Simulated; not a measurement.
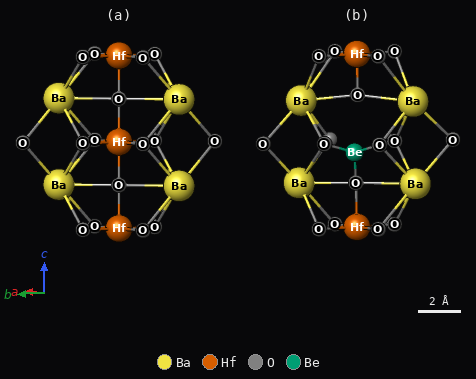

Left: perfect BaHfO3. Right: the same region with one point defect, after relaxing the atoms in a supercell of 40 sites. A ball-and-stick model of the atoms within 5.4 Å of one point, in a slice 4.2 Å thick across the line of sight, seen from a free direction.

These are results of DFT, PBEsol, PAW, plane waves, not measurements. Settings: plane-wave cutoff 420 eV; k-point mesh 1 × 1 × 1; mesh shifted by (0.25, 0.25, 0.25); no spin polarisation. Fermi-Dirac smearing of 0.01 eV. A uniform background neutralises the charged cell. The axes drawn are those of the host's conventional cell.

What kind of defect was made?

Answer. A hafnium atom is replaced by beryllium.

The charge state of the cell is −2.

How does the lattice respond?

Answer. In the host the Hf atom has 6 O at 2.08 Å; the Be atom ends with 3 O at 1.60 Å. Of the host's atoms, a barium atom moves furthest from its site, by 0.27 Å. The Be atom itself moves 0.83 Å from where it was put.

Limits of the set-up: the periodic images lie only 8.3 Å apart, so the values are limited by the cell's size; the cell is charged, on a uniform background, and energies carry no finite-size correction.

Timing: the PBEsol relaxation behind this (40 atoms in its input) needed 89 s of wall time on 7 threads of Arm Neoverse V2. Launch command: `dft run in.yaml --threads 7 --pin off --max-ram 13300MiB --runs-dir r --events-out ev --progress --plain`. The machine was shared, and the program was a development build.
